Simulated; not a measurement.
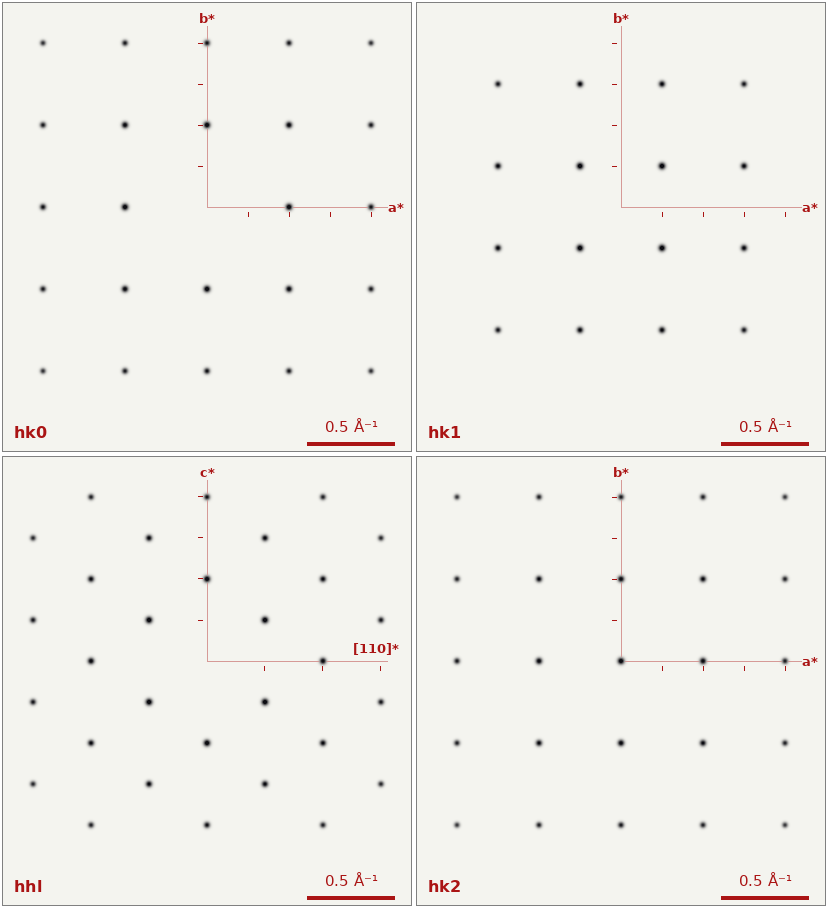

Four undistorted layers of reciprocal space, calculated for a single crystal (X-rays, kinematic |F|², B = 0.5 Å²). Tick marks count the reciprocal lattice steps of the conventional cell along each axis.

Q: What cell do the layers give?

A: a* = 0.238, b* = 0.238, c* = 0.238 Å⁻¹; the cell is cubic with a = 4.21 Å.

Q: List the systematic absences.

A: Reflections are present only under these conditions. hkl: h + k = 2n, h + l = 2n; hk0: h = 2n, k = 2n; hhl: h + l = 2n; h00: h = 2n. The lattice is face-centred (F).

Q: Which space groups fit?

A: The intensities have Laue symmetry m-3m (the hk0 layer shows 4mm, hk1 shows 4mm). With these conditions the candidates are F432 (No. 209), F-43m (No. 216), Fm-3m (No. 225). Diffraction geometry alone does not choose among them; the structure has Fm-3m. The compound is Ta. Structure: the input geometry of an electronic-structure calculation (not necessarily at equilibrium); the starting structure was generated, so it need not be a known form of this composition.

Time and hardware: the r2SCAN single point behind this needed 24 s of wall time on 2 threads (processor not recorded). The program was a development build.
